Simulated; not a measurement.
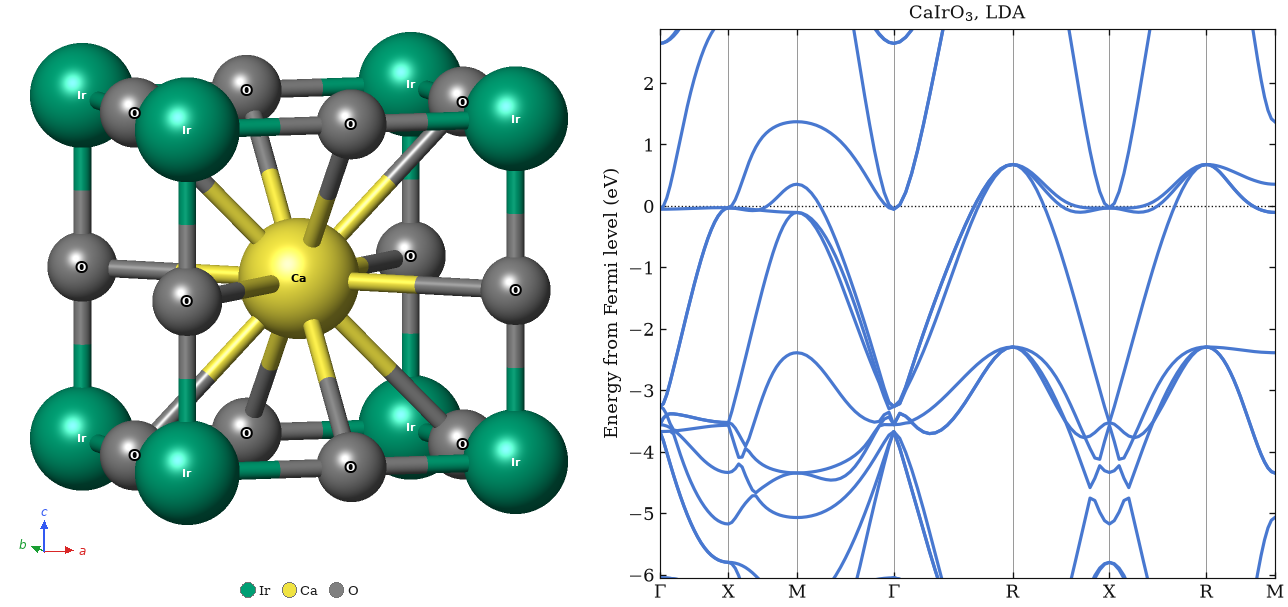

What does this figure show?

Band structure of CaIrO$_{3}$, space group Pm-3m, 5 atoms in the cell, a structure borrowed from another compound, beside the structure. Level of theory: DFT with LDA, PAW plane waves, no spin polarisation, 9×9×9 k mesh, 420 eV cutoff. Energies are counted from the Fermi level. The path runs straight from each named point to the next.

A metal: bands cross the Fermi level along this path. At M the nearest levels lie 0.11 eV below and 0.35 eV above the Fermi level.

The structure was built from a prototype or by substitution, so it need not be a known phase. The electron count is odd and the run has no spin polarisation, so a magnetic state may lie lower. Spin-orbit coupling is left out, which matters for Ir.

The run behind this (5 atoms in its input) needed 50 s of wall time on one thread (processor not recorded). The program was a development build.
